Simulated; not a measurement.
# Au/Be2C/Cd: current against voltage

Wanted: I(V) for Au/Be2C/Cd. The lower electrode is Au fcc(111), the upper one Cd hcp(0001); the barrier is Be2C fluorite(111) (whole trilayers). In the first transport cell, after relaxation, the nearest pair of electrode and barrier is Au–Be at 2.50 Å, along the normal, at the lower face and Cd–Be at 3.46 Å, at a slant, too long for a bond, at the upper one. A gap without bonds adds to the barrier. All share a net of side 2.942 Å, which strains the lower electrode by +0.0 %, the upper one by -2.9 % and the barrier by -3.9 %, against typed lattice constants near PBE's. The first steps treat the bulk electrodes alone.

Calculated with an electronic-structure code; PBE DFT, plane waves, PAW files, in the first sound run; inputs show where later runs differ.

### Step 1. Set-up

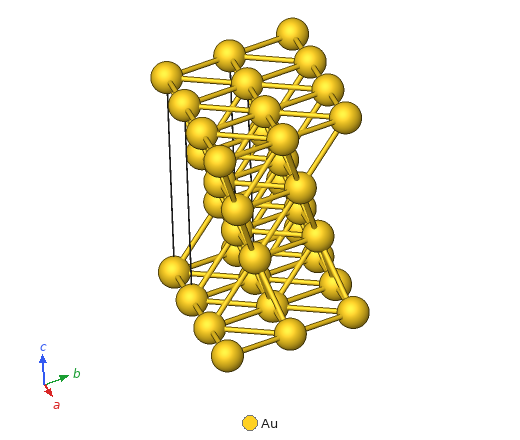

The starting structure, seen slightly off an axis (gold yellow). 3×2×1 cells are drawn. Some periodic images of atoms are drawn too.

### Step 2. Layer spacing of the electrode, 3 atoms, electrode Au fcc(111)

The electrode is held to the junction's net and relaxed along the normal; its spacing is used for the ideal lead layers.

input.yaml

```yaml
crystal:
  lattice:
    - [2.942, 0.0, 0.0]
    - [-1.471, 2.5478467379, 0.0]
    - [0.0, 0.0, 7.2045841348]
  atoms:
    - { symbol: Au, position: [0.0, 0.0, 0.0] }
    - { symbol: Au, position: [0.3333333333, 0.6666666667, 0.3333333333] }
    - { symbol: Au, position: [0.6666666667, 0.3333333333, 0.6666666667] }
kpoints:
  mp_grid: { grid: [18, 18, 4] }
scf:
  occupations: { method: fermi_dirac, width: 0.1 }
  max_iter: 150
hamiltonian:
  xc: pbe
relax:
  f_tol: 0.01
  max_steps: 40
  cell: { fix: [a, b, angles] }
```

Started as:

```console
$ dft run input.yaml --threads 4 --pin off --max-ram 16384MiB --backend cpu --events-out ev --progress --plain --runs-dir out
```

Numbers of over 12 decimals in the logs are rounded to 6 here.

The program printed:

```text
Engine: dft, aarch64-unknown-linux-gnu
Pseudopotentials: kind: paw
Pseudopotential: Au, paw, valence charge 19, recommended cutoff 420 eV (normal), Au.paw
Functional definition: PBE
  parameter kappa = 0.804
  parameter beta = 0.066725
  exchange = pbe_x(kappa = kappa, mu = beta*pi^2/3)
  correlation = pbe_c(beta = beta)
Crystal: 3 atoms, lattice volume = 54.004 Å³
Basis set: ecut = 420 eV, 1033 PW (Γ), exchange–correlation on 40×40×100 points (8 copies of the dense FFT grid, shifted against one another)
Bands: 35, of which v1, the nominal top of the filled ones, is band 29 counted from 1 (28 counted from 0)
Symmetry: 36 space group operations
Space group: R-3m (ITA 166), of the structure as read, at distance tolerance 3.8e-5 Å
k-points: 138 of 1296
Non-local potential: Au, projectors of the file, l = 0: 3, l = 1: 2, l = 2: 2, l = 3: 1
PAW form: soft (Blöchl's): semilocal exchange-correlation on the pseudo side does not see the compensation charge
PAW one-centre angular grid: Au, 590 points (default); XC on 64 Gauss nodes
Initial density: superposition of atomic densities (neutral atoms: chi_scale 0, normalization atom), corrected by the library's trained network
Initial wavefunctions: pseudopotential atomic-orbital guess
Functional: x = pbe(κ = 0.804, μ = 0.219515), c = pbe(β = 0.066725)
SCF iter   1: F=—  HF=-39447.993612 eV  |F-HF|=—  |Δ(HF+E_count)|=         —  Δρ=1.45e-3  dr2=1.81e-4  ethr=1.77e-3  ⟨swp⟩=5.6  Hψ=16505  notcnv=0  defer=34
preconditioner: auto → Kerker (q_TF=auto, 2.753 Å⁻¹)  [metal: Δε(μ)=0.048 eV  Ē_g=10.942 eV  σ=0.100 eV  W_gap=0.12  n_scr=24 (ndim 8)  ℏωp=29.0 eV  f_vac=0.000  D(μ)=0.92/eV (n_scr^D=4)]
SCF iter   2: F=—  HF=-39447.995765 eV  |F-HF|=—  |Δ(HF+E_count)|=   2.15e-3  Δρ=8.27e-4  dr2=6.96e-5  ethr=3.18e-7  ⟨swp⟩=3.0  Hψ=11294  notcnv=0  defer=41
SCF iter   3: F=—  HF=-39447.996017 eV  |F-HF|=—  |Δ(HF+E_count)|=   2.52e-4  Δρ=6.64e-5  dr2=1.60e-6  ethr=1.22e-7  ⟨swp⟩=2.0  Hψ=6985  notcnv=0  defer=41
SCF iter   4: F=—  HF=-39447.996017 eV  |F-HF|=—  |Δ(HF+E_count)|=   2.50e-7  Δρ=2.92e-5  dr2=3.46e-7  ethr=2.80e-9  ⟨swp⟩=2.0  Hψ=7007  notcnv=0  defer=41
iter 5 did not close the SCF: its close was put off for the readings that it lacked (scf_convergence_deferred on its scf_iter line)
SCF iter   5: F=-39447.996017 eV  HF=-39447.996017 eV  |F-HF|=5.33e-9  |Δ(HF+E_count)|=   1.21e-7  Δρ=7.01e-6  dr2=2.07e-8  ethr=6.07e-10  ⟨swp⟩=1.0  Hψ=4683  notcnv=0  defer=41
SCF iter   6: F=-39447.996017 eV  HF=-39447.996017 eV  |F-HF|=4.80e-10  |Δ(HF+E_count)|=   6.16e-9  Δρ=1.08e-6  dr2=2.24e-10  ethr=3.63e-11  ⟨swp⟩=2.0  Hψ=13858  notcnv=0
SCF 1 converged in 6 iterations: F = -39447.996017 eV  dr2 = 2.24e-10
  greatest PAW one-centre occupation: 1.000 electrons in one spin orbital (limit 2), on the Au atom at site 2 (counted from 0), in its partial waves of l = 0
relax step   1: F+E_penalty+E_count = -39447.99601729 eV  Δ(F+E_penalty+E_count) = +0.000e0 eV  max|allowed force component| = 2.485e-27 eV/Å  Δτ_max = 0.0000 Å  P = -0.194 GPa  Ω = 54.004 Å³  fix = [a, b, alpha, beta, gamma]  reactions: a -0.085, b -0.085 GPa  (6 SCF iters, dr2 threshold 1.00e-7 eV, accepted)
Crystal: 3 atoms, lattice volume = 53.800 Å³
Basis set: ecut = 420 eV, 1031 PW (Γ), exchange–correlation on 40×40×100 points (8 copies of the dense FFT grid, shifted against one another)
Initial density: handed on by an earlier stage of this run
Initial wavefunctions: those handed on with the density
iter 1 solved again at ethr=2.53e-7 eV; its pass at ethr=3.10e-3 eV (dr2=1.44e-4 eV) is discarded
SCF iter   1: F=—  HF=-39447.996197 eV  |F-HF|=—  |Δ(HF+E_count)|=         —  Δρ=3.74e-4  dr2=5.05e-5  ethr=2.53e-7  ⟨swp⟩=2.6  Hψ=21127  notcnv=0
preconditioner: auto → Kerker (q_TF=auto, 2.755 Å⁻¹)  [metal: Δε(μ)=0.040 eV  Ē_g=10.968 eV  σ=0.100 eV  W_gap=0.10  n_scr=24 (ndim 8)  ℏωp=29.1 eV  f_vac=0.000  D(μ)=0.91/eV (n_scr^D=2)]
SCF iter   2: F=—  HF=-39447.996187 eV  |F-HF|=—  |Δ(HF+E_count)|=   9.47e-6  Δρ=2.06e-4  dr2=1.32e-5  ethr=8.86e-8  ⟨swp⟩=1.9  Hψ=6602  notcnv=0
SCF iter   3: F=—  HF=-39447.996185 eV  |F-HF|=—  |Δ(HF+E_count)|=   2.19e-6  Δρ=3.36e-5  dr2=3.40e-7  ethr=2.32e-8  ⟨swp⟩=2.5  Hψ=6965  notcnv=0
SCF iter   4: F=-39447.996185 eV  HF=-39447.996185 eV  |F-HF|=8.70e-9  |Δ(HF+E_count)|=   1.25e-7  Δρ=7.87e-6  dr2=1.65e-8  ethr=5.26e-10  ⟨swp⟩=3.7  Hψ=14297  notcnv=0
SCF 2 converged in 4 iterations: F = -39447.996185 eV  dr2 = 1.65e-8
relax step   2: F+E_penalty+E_count = -39447.99618514 eV  Δ(F+E_penalty+E_count) = -1.678e-4 eV  max|allowed force component| = 1.055e-26 eV/Å  Δτ_max = 0.0000 Å  P = +0.338 GPa  Ω = 53.800 Å³  energy of the carried Pulay correction = +6.776e-5 eV  fix = [a, b, alpha, beta, gamma]  reactions: a +0.377, b +0.377 GPa  (4 SCF iters, dr2 threshold 3.00e-7 eV, accepted)
Crystal: 3 atoms, lattice volume = 53.879 Å³
iter 1 solved again at ethr=3.67e-8 eV; its pass at ethr=3.10e-3 eV (dr2=2.09e-5 eV) is discarded
SCF iter   1: F=—  HF=-39447.996223 eV  |F-HF|=—  |Δ(HF+E_count)|=         —  Δρ=1.46e-4  dr2=7.58e-6  ethr=3.67e-8  ⟨swp⟩=2.6  Hψ=20689  notcnv=0
preconditioner: auto → Kerker (q_TF=auto, 2.754 Å⁻¹)  [metal: Δε(μ)=0.027 eV  Ē_g=10.958 eV  σ=0.100 eV  W_gap=0.07  n_scr=24 (ndim 8)  ℏωp=29.1 eV  f_vac=0.000  D(μ)=0.91/eV (n_scr^D=2)]
SCF iter   2: F=—  HF=-39447.996222 eV  |F-HF|=—  |Δ(HF+E_count)|=   1.31e-6  Δρ=7.96e-5  dr2=1.94e-6  ethr=1.33e-8  ⟨swp⟩=1.9  Hψ=6652  notcnv=0
SCF iter   3: F=-39447.996222 eV  HF=-39447.996222 eV  |F-HF|=1.21e-8  |Δ(HF+E_count)|=   3.65e-7  Δρ=1.26e-5  dr2=4.41e-8  ethr=2.96e-10  ⟨swp⟩=2.7  Hψ=17526  notcnv=0
SCF 3 converged in 3 iterations: F = -39447.996222 eV  dr2 = 4.41e-8
relax step   3: F+E_penalty+E_count = -39447.99622168 eV  Δ(F+E_penalty+E_count) = -3.654e-5 eV  max|allowed force component| = 1.416e-26 eV/Å  Δτ_max = 0.0000 Å  P = +0.130 GPa  Ω = 53.879 Å³  energy of the carried Pulay correction = +4.155e-5 eV  fix = [a, b, alpha, beta, gamma]  reactions: a +0.197, b +0.197 GPa  (3 SCF iters, dr2 threshold 1.69e-7 eV, accepted)
Initial wavefunctions: pseudopotential atomic-orbital guess (no wavefunctions were taken with the density)
iter 1 solved again at ethr=8.71e-10 eV; its pass at ethr=3.10e-3 eV (dr2=4.97e-7 eV) is discarded
SCF iter   1: F=—  HF=-39447.996180 eV  |F-HF|=—  |Δ(HF+E_count)|=         —  Δρ=1.46e-5  dr2=4.49e-8  ethr=8.71e-10  ⟨swp⟩=4.1  Hψ=33170  notcnv=0
preconditioner: auto → Kerker (q_TF=auto, 2.754 Å⁻¹)  [metal: Δε(μ)=0.028 eV  Ē_g=10.957 eV  σ=0.100 eV  W_gap=0.07  n_scr=24 (ndim 8)  ℏωp=29.1 eV  f_vac=0.000  D(μ)=0.91/eV (n_scr^D=2)]
SCF iter   2: F=—  HF=-39447.996180 eV  |F-HF|=—  |Δ(HF+E_count)|=   5.09e-7  Δρ=9.11e-6  dr2=1.74e-8  ethr=7.88e-11  ⟨swp⟩=1.0  Hψ=4830  notcnv=0
SCF iter   3: F=—  HF=-39447.996180 eV  |F-HF|=—  |Δ(HF+E_count)|=   1.10e-8  Δρ=8.58e-7  dr2=3.20e-10  ethr=3.05e-11  ⟨swp⟩=2.5  Hψ=8609  notcnv=0
SCF iter   4: F=—  HF=-39447.996180 eV  |F-HF|=—  |Δ(HF+E_count)|=  1.46e-10  Δρ=3.82e-7  dr2=5.29e-11  ethr=1.00e-12  ⟨swp⟩=5.0  Hψ=19595  notcnv=0
SCF iter   5: F=-39447.996180 eV  HF=-39447.996180 eV  |F-HF|=7.28e-12  |Δ(HF+E_count)|=  2.91e-11  Δρ=6.62e-8  dr2=2.05e-12  ethr=1.00e-12  ⟨swp⟩=5.0  Hψ=19502  notcnv=0
SCF 4 converged in 5 iterations: F = -39447.996180 eV  dr2 = 2.05e-12
relax step   4: F+E_penalty+E_count = -39447.99617970 eV  Δ(F+E_penalty+E_count) = +4.199e-5 eV  max|allowed force component| = 3.736e-27 eV/Å  Δτ_max = 0.0000 Å  P = +0.131 GPa  Ω = 53.879 Å³  fix = [a, b, alpha, beta, gamma]  reactions: a +0.197, b +0.197 GPa  stress off target by 2.75e-3 GPa on what of the cell is left free  SCF on the basis re-selected at this cell (its energy is not comparable with the rows above)  (5 SCF iters)
basis re-selected at this cell: Δ(F+E_penalty+E_count) = +4.199e-5 eV, ΔP = +0.000 GPa vs the last step (what re-selecting the basis moved, of the pressure what is left beyond the Pulay correction that the steps carried, after the strain that the cell walked since its last selection, with what the two solves' SCF thresholds leave and, on support functions, any second-order correction that the steps lacked; it is no m [...]
SCF converged after 5 iterations
Free energy (F): -39447.996180 eV
Harris-Foulkes:  -39447.996180 eV  (|F-HF|=7.28e-12)
Internal energy: -39447.966508 eV  (E = F + TS)
E sigma→0 (E₀):  -39447.981344 eV
Entropy (-TS):   -0.029672 eV (-9.891 meV/atom)
Fermi energy:    19.230286 eV
--- Per-component energies (eV) ---
  E_band       = -688.219811
  E_kinetic    = 1812.360778
  E_local      = -5346.113218  (includes V_loc(G=0)·N_el)
  E_nonlocal   = 223.129565
  E_hartree    = 2265.749701
  E_xc         = -683.000000
  E_vxc        = -824.297410  (∫ρ·V_xc dr)
  E_paw        = -29120.256112  (= ΣΔE_a)
  E_vpaw       = -1084.803135  (= ΣTr[D̂ρ^β])
  E_aug_tail   = 0.004160  (compensation charges beyond the density's cutoff)
  E_ewald      = -8599.841382
  E_smearing   = -0.029672  (= −TS)
  E_closure    = -0.000000  (closes the sum)
  Σ components = -39447.996180   (vs F -39447.996180, Δ=0.00e0)
--- Forces (eV/Å), atoms counted from 1 ---
  atom   1  Au     0.00000000    -0.00000000     0.00000000
  atom   2  Au     0.00000000     0.00000000     0.00000000
  atom   3  Au     0.00000000     0.00000000    -0.00000000
  max |Σ_I F_I| component: 5.60e-27 eV/Å
--- Stress (GPa, compression-positive) ---
        0.197279      -0.000000       0.000000
        0.000000       0.197279       0.000000
        0.000000       0.000000      -0.002751
  P = ⅓ Tr σ = 0.1306 GPa (1.306 kbar)
--- Relaxed structure (3 steps of the walk, 3 accepted, 1 SCFs on fresh bases) ---
  F+E_penalty+E_count = -39447.99617970 eV   max|allowed force component| = 3.736e-27 eV/Å   (the final SCF, on the basis selected at the relaxed cell)
  cell:  # Å, volume = 53.8789 Å³
    - [2.942000, 0, 0]
    - [-1.471000, 2.547847, 0]
    - [0, 0, 7.187906]
  atoms:
    - { symbol: Au, position: [0, 0, 0] }
    - { symbol: Au, position: [0.333333, 0.666667, 0.333333] }
    - { symbol: Au, position: [0.666667, 0.333333, 0.666667] }
```

Run time: 9.3 s. Hardware: 4 threads of Arm Neoverse V1, shared host; peak memory 0.47 GiB.

The steps of the relaxation:

```csv
step,energy less that of the first step (eV),largest force component (eV/Å),pressure (GPa),volume (Å³)
1,0.0000,0.0000,-0.19,54.00
2,-0.0002,0.0000,0.34,53.80
3,-0.0002,0.0000,0.13,53.88
4*,-0.0002,0.0000,0.13,53.88
```

Relaxation steps marked * repeat the geometry before them on a plane-wave basis chosen anew for their cell, so energy and pressure can jump there.

The run keeps the 36 symmetry operations that it works with, so distortions that break them were not tested.

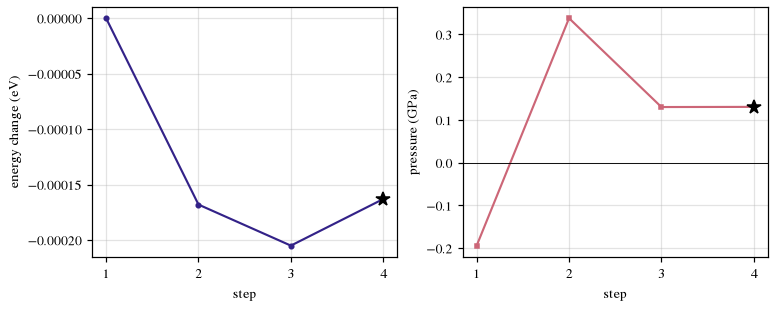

Energy and pressure along the relaxation. Stars mark steps on a basis chosen anew.

```csv
cell as run,before,after,change
a (Å),2.942,2.942,-0.0 %
b (Å),2.942,2.942,-0.0 %
c (Å),7.205,7.188,-0.2 %
volume (Å³/atom),18.00,17.96,-0.2 %
```

Final coordinates:

```
Au
1.0
     2.94200    0.00000    0.00000
    -1.47100    2.54785    0.00000
     0.00000    0.00000    7.18791
Au
3
Cartesian
  0.0000 0.0000 0.0000
  0.0000 1.6986 2.3960
  1.4710 0.8493 4.7919
```

This step gave:

* free energy: -39447.9962 eV
* Fermi energy: 19.23 eV
* pressure: 0.1306 GPa

The cell shrank by 0.2 % in volume.

### Step 3. The strained electrode, 2 atoms, electrode Cd hcp(0001)

System of this step: Cd. Symmetry: P6_3/mmc, No. 194, hexagonal system. Conventional cell: a = 2.942 Å, b = 2.942 Å, c = 5.816 Å, α = 90.00°, β = 90.00°, γ = 120.00°. Nearest to Cd lie 6 Cd at 2.94 Å.

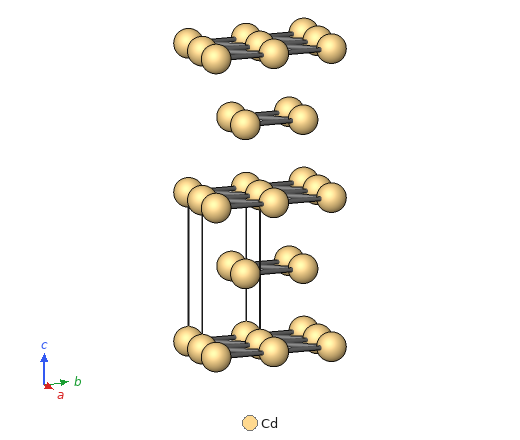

The cell of this step (cadmium orange). 2×2×2 cells are drawn. Some periodic images of atoms are drawn too.

The electrode is held to the junction's net and relaxed along the normal; its spacing is used for the ideal lead layers.

input.yaml, the sections that differ from step 2:

```yaml
crystal:
  lattice:
    - [2.942, 0.0, 0.0]
    - [-1.471, 2.5478467379, 0.0]
    - [0.0, 0.0, 5.8158811881]
  atoms:
    - { symbol: Cd, position: [0.0, 0.0, 0.0] }
    - { symbol: Cd, position: [0.3333333333, 0.6666666667, 0.5] }
kpoints:
  mp_grid: { grid: [18, 18, 5] }
# scf, hamiltonian, relax: as in step 2
```

The program printed:

```text
[...]
Crystal: 2 atoms, lattice volume = 43.594 Å³
Basis set: ecut = 420 eV, 835 PW (Γ), exchange–correlation on 40×40×80 points (8 copies of the dense FFT grid, shifted against one another)
Bands: 24, of which v1, the nominal top of the filled ones, is band 20 counted from 1 (19 counted from 0)
Symmetry: 24 space group operations
[...]
k-points: 111 of 1620
[...]
SCF iter   1: F=—  HF=-16508.887859 eV  |F-HF|=—  |Δ(HF+E_count)|=         —  Δρ=9.36e-4  dr2=4.40e-4  ethr=1.77e-3  ⟨swp⟩=5.6  Hψ=10216  notcnv=0
[...]
SCF iter   6: F=-16508.888369 eV  HF=-16508.888369 eV  |F-HF|=1.49e-10  |Δ(HF+E_count)|=   1.31e-8  Δρ=1.40e-6  dr2=6.91e-10  ethr=3.37e-11  ⟨swp⟩=1.8  Hψ=7336  notcnv=0
SCF 1 converged in 6 iterations: F = -16508.888369 eV  dr2 = 6.91e-10
[...]
relax step   1: F+E_penalty+E_count = -16508.88836881 eV  Δ(F+E_penalty+E_count) = +0.000e0 eV  max|allowed force component| = 0.000e0 eV/Å  Δτ_max = 0.0000 Å  P = +3.255 GPa  Ω = 43.594 Å³  fix = [a, b, alpha, beta, gamma]  reactions: a +4.061, b +4.061 GPa  (6 SCF iters, dr2 threshold 1.00e-7 eV, accepted)
Crystal: 2 atoms, lattice volume = 44.481 Å³
Basis set: ecut = 420 eV, 859 PW (Γ), exchange–correlation on 40×40×80 points (8 copies of the dense FFT grid, shifted against one another)
[...]
SCF iter   5: F=-16508.894402 eV  HF=-16508.894402 eV  |F-HF|=2.43e-9  |Δ(HF+E_count)|=   5.58e-8  Δρ=9.68e-6  dr2=3.36e-8  ethr=5.00e-10  ⟨swp⟩=4.0  Hψ=8808  notcnv=0
SCF 2 converged in 5 iterations: F = -16508.894402 eV  dr2 = 3.36e-8
relax step   2: F+E_penalty+E_count = -16508.89440245 eV  Δ(F+E_penalty+E_count) = -6.034e-3 eV  max|allowed force component| = 4.626e-18 eV/Å  Δτ_max = 0.0000 Å  P = +2.499 GPa  Ω = 44.481 Å³  energy of the carried Pulay correction = -3.507e-4 eV  fix = [a, b, alpha, beta, gamma]  reactions: a +3.399, b +3.399 GPa  (5 SCF iters, dr2 threshold 2.00e-7 eV, accepted)
Crystal: 2 atoms, lattice volume = 45.138 Å³
Basis set: ecut = 420 eV, 861 PW (Γ), exchange–correlation on 40×40×80 points (8 copies of the dense FFT grid, shifted against one another)
[...]
SCF iter   5: F=-16508.895719 eV  HF=-16508.895719 eV  |F-HF|=1.22e-9  |Δ(HF+E_count)|=   1.83e-8  Δρ=6.55e-6  dr2=1.68e-8  ethr=5.00e-10  ⟨swp⟩=3.9  Hψ=8087  notcnv=0
SCF 3 converged in 5 iterations: F = -16508.895719 eV  dr2 = 1.68e-8
relax step   3: F+E_penalty+E_count = -16508.89571938 eV  Δ(F+E_penalty+E_count) = -1.317e-3 eV  max|allowed force component| = 5.551e-17 eV/Å  Δτ_max = 0.0000 Å  P = +2.005 GPa  Ω = 45.138 Å³  energy of the carried Pulay correction = -6.036e-4 eV  fix = [a, b, alpha, beta, gamma]  reactions: a +2.973, b +2.973 GPa  (5 SCF iters, dr2 threshold 2.00e-7 eV, accepted)
[...]
relax step   4: F+E_penalty+E_count = -16508.89570765 eV  Δ(F+E_penalty+E_count) = +1.173e-5 eV  max|allowed force component| = 1.342e-16 eV/Å  Δτ_max = 0.0000 Å  P = +1.955 GPa  Ω = 45.210 Å³  energy of the carried Pulay correction = -6.308e-4 eV  fix = [a, b, alpha, beta, gamma]  reactions: a +2.932, b +2.932 GPa  (4 SCF iters, dr2 threshold 1.18e-8 eV, accepted)
Basis set: ecut = 420 eV, 861 PW (Γ), exchange–correlation on 40×40×90 points (8 copies of the dense FFT grid, shifted against one another)
[...]
SCF iter   6: F=-16508.896281 eV  HF=-16508.896281 eV  |F-HF|=3.64e-12  |Δ(HF+E_count)|=  3.64e-12  Δρ=7.01e-8  dr2=3.11e-12  ethr=1.00e-12  ⟨swp⟩=4.9  Hψ=9117  notcnv=0
SCF 5 converged in 6 iterations: F = -16508.896281 eV  dr2 = 3.11e-12
relax step   5: F+E_penalty+E_count = -16508.89628058 eV  Δ(F+E_penalty+E_count) = -5.729e-4 eV  max|allowed force component| = 1.665e-16 eV/Å  Δτ_max = 0.0000 Å  P = +1.947 GPa  Ω = 45.210 Å³  fix = [a, b, alpha, beta, gamma]  reactions: a +2.927, b +2.927 GPa  stress off target by 1.29e-2 GPa on what of the cell is left free  SCF on the basis re-selected at this cell (its energy is not comparable with the rows above)  (6 SCF iters)
basis re-selected at this cell: Δ(F+E_penalty+E_count) = -5.729e-4 eV, ΔP = -0.007 GPa vs the last step (what re-selecting the basis moved, of the pressure what is left beyond the Pulay correction that the steps carried, after the strain that the cell walked since its last selection, with what the two solves' SCF thresholds leave and, on support functions, any second-order correction that the steps lacked; it is no measure of the basis error at this ecutwfc). The dense FFT grid was sized anew with the basis: this SCF ran on 20×20×45 points, the steps before it on 20×20×40, so part of this shift can come from that change (see relax.cell in the input reference). [rest of the remark cut]
SCF converged after 6 iterations
Free energy (F): -16508.896281 eV
[...]
Internal energy: -16508.879692 eV  (E = F + TS)
E sigma→0 (E₀):  -16508.887986 eV
Entropy (-TS):   -0.016588 eV (-8.294 meV/atom)
Fermi energy:    13.744868 eV
[...]
--- Stress (GPa, compression-positive) ---
        2.927205       0.000000       0.000000
        0.000000       2.927205       0.000000
        0.000000       0.000000      -0.012856
  P = ⅓ Tr σ = 1.9472 GPa (19.472 kbar)
--- Relaxed structure (4 steps of the walk, 4 accepted, 1 SCFs on fresh bases) ---
[...]
cell:  # Å, volume = 45.2100 Å³
    - [2.942000, 0, 0.0]
    - [-1.471000, 2.547847, 0.0]
    - [0.0, 0.0, 6.031406]
  atoms:
    - { symbol: Cd, position: [9.251858539620035e-18, -5.08852219630634e-17, 0.0] }
    - { symbol: Cd, position: [0.333333, 0.666667, 0.5] }
```

It took 5.9 s on 4 threads; peak memory 0.39 GiB; 22 s of CPU time.

Step by step:

```csv
step,energy less that of the first step (eV),largest force component (eV/Å),pressure (GPa),volume (Å³)
1,0.0000,0.0000,3.25,43.59
2,-0.0060,0.0000,2.50,44.48
3,-0.0073,0.0000,2.01,45.14
4,-0.0073,0.0000,1.95,45.21
5*,-0.0079,0.0000,1.95,45.21
```

Relaxation steps marked * repeat the geometry before them on a plane-wave basis chosen anew for their cell, so energy and pressure can jump there.

The run keeps the 24 symmetry operations that it works with, so distortions that break them were not tested.

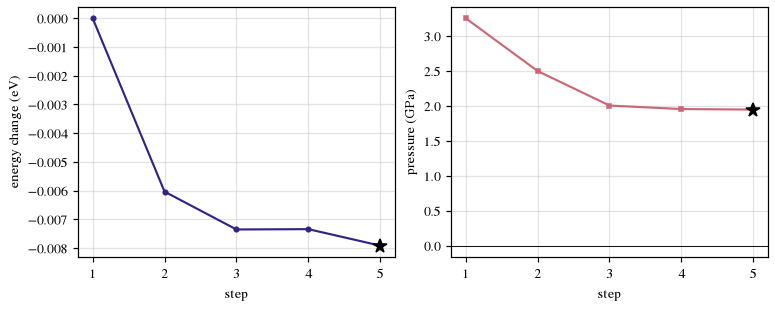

Energy and pressure along the relaxation. Stars mark steps on a basis chosen anew.

```csv
"conventional cell, symmetrised",before,after,change
a (Å),2.942,2.942,-0.0 %
b (Å),2.942,2.942,-0.0 %
c (Å),5.816,6.031,+3.7 %
volume (Å³/atom),21.80,22.61,+3.7 %
```

The relaxed structure:

```
Cd
1.0
     2.94200    0.00000    0.00000
    -1.47100    2.54785    0.00000
     0.00000    0.00000    6.03141
Cd
2
Direct
  0.00000 0.00000 0.00000
  0.33333 0.66667 0.50000
```

Numbers from this step:

```
free energy  : -16508.8963 eV
Fermi energy : 13.74 eV
pressure     : 1.947 GPa
```

The cell grew by 3.7 % in volume.

[end of part 1 of 5]

[Logs are printed without paths, hosts, clocks, repeated set-up lines and the standing remarks that a program may print on its own settings, such as how far it seeks lower states.]

[Hosts, paths, dates, database ids (printed as entryN), source tags and the programs' standing remarks are cut or masked in the printed files.]
